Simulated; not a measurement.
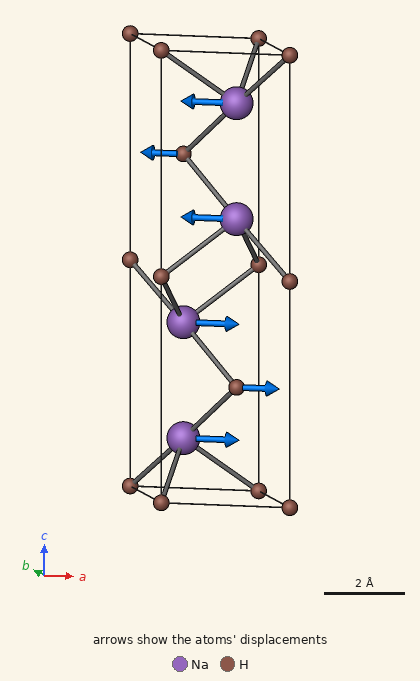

One vibrational mode of a crystal of NaH (a generated structure) at the zone centre. The blue arrows give the relative displacements of the atoms. The picture is a ball-and-stick view of the cell of the calculation, seen slightly off an axis.

Method: DFT PBE, scalar-relativistic, plane waves, PAW.

The input:
```yaml
crystal:
  lattice:
    - [3.3782472877, 0.0, 0.0]
    - [-1.6891236438, 2.9256479714, 0.0]
    - [0.0, 0.0, 11.4910079414]
  atoms:
    - { symbol: Na, position: [0.6666666667, 0.3333333333, 0.878091873] }
    - { symbol: Na, position: [0.3333333333, 0.6666666667, 0.121908127] }
    - { symbol: Na, position: [0.3333333333, 0.6666666667, 0.378091873] }
    - { symbol: Na, position: [0.6666666667, 0.3333333333, 0.621908127] }
    - { symbol: H, position: [0.0, 0.0, 0.0] }
    - { symbol: H, position: [0.0, 0.0, 0.5] }
    - { symbol: H, position: [0.6666666667, 0.3333333333, 0.25] }
    - { symbol: H, position: [0.3333333333, 0.6666666667, 0.75] }
basis:
  ecutwfc: 420
kpoints:
  mp_grid: { grid: [12, 12, 2] }
hamiltonian:
  xc: pbe
scf:
  occupations: { method: fixed }
output:
  eigenvalues: true
phonons:
  method: dfpt
  dielectric: true
  rigid_motions: translations
  eigenvectors: true
  qmesh: [3, 3, 1]
  temperatures: { t_max: 1000, t_step: 100 }
  qpath:
    path:
      - [[0.0, 0.0, 0.0], [0.5, 0.0, 0.0], [0.33333333, 0.33333333, 0.0], [0.0, 0.0, 0.0], [0.0, 0.0, 0.5], [0.5, 0.0, 0.5], [0.33333333, 0.33333333, 0.5], [0.0, 0.0, 0.5]]
      - [[0.5, 0.0, 0.5], [0.5, 0.0, 0.0]]
      - [[0.33333333, 0.33333333, 0.5], [0.33333333, 0.33333333, 0.0]]
    npoints: 8
```

Command:
```bash
dft run input.yaml --threads 1 --pin off --max-ram 2560MiB --backend cpu --events-out ev --progress --plain --runs-dir out
```

Frequencies are those without the non-analytic (LO–TO) term.

**Give the symmetry, activity and frequency of this mode.**

This is the E₂g mode (doubly degenerate; one member of the set is drawn) at 2.68 THz, optical level 2 of 13, counted from below (close levels taken together), Raman-active by symmetry. The H (2a) atoms stay at rest; atoms of one kind move against one another, with no net shift of any sublattice; the kinetic energy is shared as Na 98 %, H 2 %.

Run time: the PBE phonon run behind this took 13 min (wall time) on one thread of Arm Neoverse V1, with a peak memory of 1.2 GiB. The host was shared, so the time is rough. The program was a development build.
